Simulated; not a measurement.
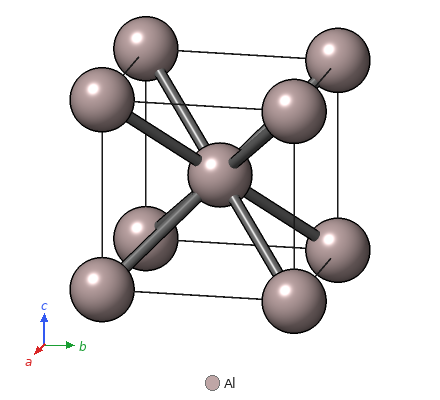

Al (Im-3m, No. 229): the end point of a relaxation with DFT, PBEsol, plane waves (420 eV) with PAW, scalar-relativistic; the starting structure was generated, so it need not be a known form of this composition.

```xyz
2
Lattice="3.2142 0.0000 0.0000 0.0000 3.2142 0.0000 0.0000 0.0000 3.2142" Properties=species:S:1:pos:R:3 pbc="T T T"
Al    0.0000    0.0000    0.0000
Al    1.6071    1.6071    1.6071
```

Q: What will an iDPC-like image along [001] show? Simulated as the projected potential of neutral atoms (B = 0.8 Å²) blurred by a 1.22 Å probe, the thin-sample limit of integrated differential phase contrast. The speckle of an amorphous layer was added.

A: The columns repeat on a square net with a repeat of 2.27 Å (plane group p4mm). All columns are alike (Al). The shortest distance between visible columns is 2.27 Å in projection. Along the beam the structure repeats every 3.21 Å (by the cell; the image doesn't show it).

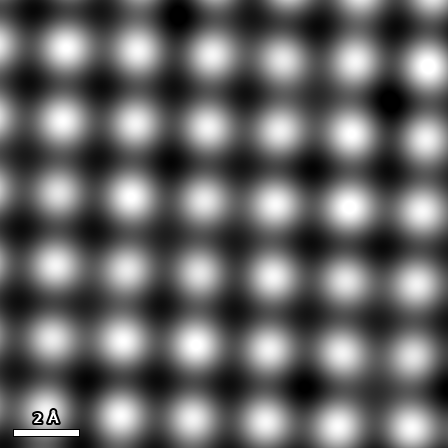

The simulated image.

The PBEsol relaxation behind this took 0.94 s of wall time on 2 threads of Arm Neoverse V1. The host was shared with other jobs. The program was a development build.
